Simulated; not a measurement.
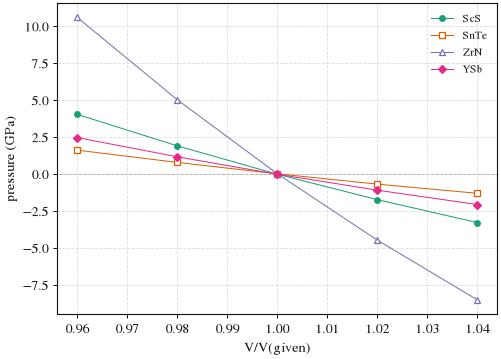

The plot gives the computed pressure against V/V(given), with one curve for each compound, for ScS, SnTe, YSb and ZrN (all in space group Fm-3m (No. 225)).

How it was computed, with an electronic-structure code: plane-wave density functional theory, PAW datasets, Gaussian smearing 0.05 eV: equation of state, the given zero-pressure cell scaled in volume with shape and atoms relaxed (as far as symmetry leaves them free). Level: RPBE, no spin polarisation.

exact exchange fraction 0; fraction rule fixed; exchange screening 0 1/Å; wave cutoff 420 eV.

Settings that differ: ScS: k mesh 8×8×8; SnTe: k mesh 6×6×6; ZrN: k mesh 8×8×8; YSb: k mesh 6×6×6; V(given) differs: ScS 18.30 Å³/atom, SnTe 34.13 Å³/atom, ZrN 12.32 Å³/atom, YSb 30.78 Å³/atom.

Tabulate the plotted points.

ScS:
| V/V(given) | pressure (GPa) |
| --- | --- |
| 0.96 | 4.03 |
| 0.98 | 1.90 |
| 1.00 | −0.02 |
| 1.02 | −1.74 |
| 1.04 | −3.29 |

SnTe:
| V/V(given) | pressure (GPa) |
| --- | --- |
| 0.96 | 1.61 |
| 0.98 | 0.78 |
| 1.00 | 0.01 |
| 1.02 | −0.69 |
| 1.04 | −1.31 |

ZrN:
| V/V(given) | pressure (GPa) |
| --- | --- |
| 0.96 | 10.59 |
| 0.98 | 5.02 |
| 1.00 | 0.01 |
| 1.02 | −4.48 |
| 1.04 | −8.52 |

YSb:
| V/V(given) | pressure (GPa) |
| --- | --- |
| 0.96 | 2.46 |
| 0.98 | 1.16 |
| 1.00 | −0.02 |
| 1.02 | −1.10 |
| 1.04 | −2.07 |

Limits of the calculation: a gap on the mesh alone may be smaller or close between its points (SnTe); no spin-orbit coupling, which matters for these elements (SnTe, YSb).

Timing: 20 of the runs behind this (RPBE single point; inputs of 2 atoms) took 0.34 to 0.59 s of wall time each (median 0.44 s), on 4 threads of Arm Neoverse V2. Launch command: `dft run input.yaml --threads 4 --pin off --max-ram 8192MiB --backend cpu --events-out ev --progress --plain --runs-dir out`. The hosts were shared, so the times are rough. The program was a development build.
